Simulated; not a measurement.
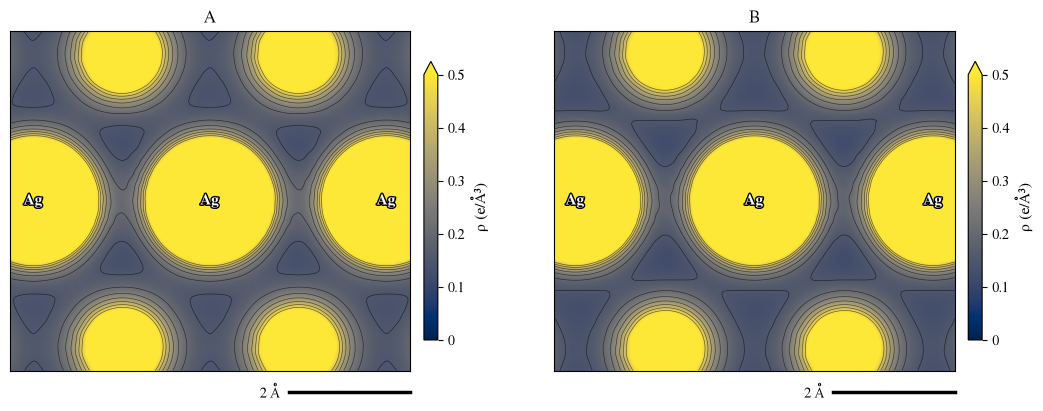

Ag. The valence electron density of two cells that differ in size, on the (101̄) plane of each (indices in the axes of the calculation cell), at one length scale and on one colour scale: B has 18.4 Å³ an atom and A 17.7.

Theory: DFT, revPBE, plane waves (420 eV) with PAW, scalar-relativistic.

In a PAW calculation such maps are meaningful between the atoms, not at the nuclei.

Question: What does the compression do to the bonding and the properties?

Answer: From the larger cell to the smaller, the shortest Ag–Ag contact goes from 2.95 to 2.91 Å, and the density at its midpoint from 0.19 to 0.2 e/Å³.

Of two timed runs behind this (inputs of 2 atoms), the shorter took 4.8 s of wall time and the longer 12 s, on 2 threads of AMD EPYC 9R45 (Zen 5). The hosts were shared with other jobs. The program was a development build.
